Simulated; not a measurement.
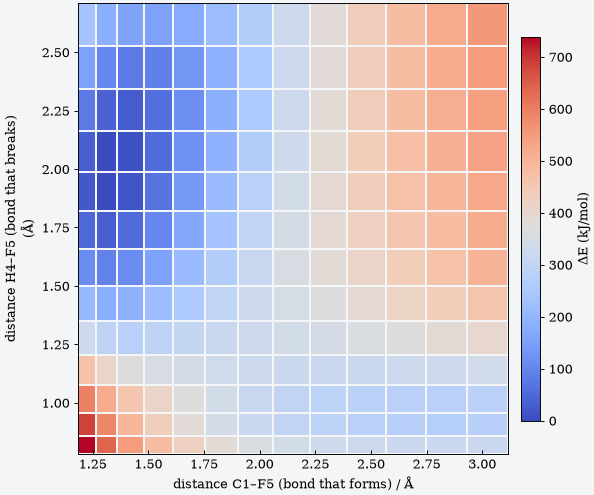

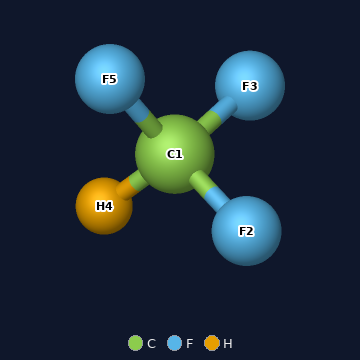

Energy landscape of the reacting system CHF₃ (fragments CF₂ + FH where the first distance is long, CHF₃ where the second is long). 
- Coordinates scanned: (1) distance C1–F5 (bond that forms); (2) distance H4–F5 (bond that breaks).
- Relaxed at each point: all other coordinates.
- The scan uses a 13 × 13 grid.
- Points are written as (first, second).
- Energies are in kJ/mol, from the lowest grid point.
- Energies and slopes of some neighbouring points disagree (a jump in structure or state, or too coarse a mesh). The reference is spin-restricted, so regions where a bond is pulled apart into radicals lie too high.
- All numbers below come from RKS PBE0-D4/def2-SVP.

The picture shows one coloured cell a grid point. The second picture is the structure at the lowest point.

Where are the lowest and the highest points?

The lowest grid point is at (1.305 Å, 1.903 Å). Some other grid points that lie below all their computed neighbours, which need not make them true minima: (2.838 Å, 0.900 Å) (274 kJ/mol higher). The highest grid point, (1.224 Å, 0.819 Å), lies 739 kJ/mol above the lowest.

Each point was launched as `dft run input.yaml --threads 1 --pin off --max-ram 2560MiB --backend cpu --events-out ev --progress --plain --runs-dir out`. The whole map (169 points run) took 14 min on 1 thread of Arm Neoverse V2, on a shared host.
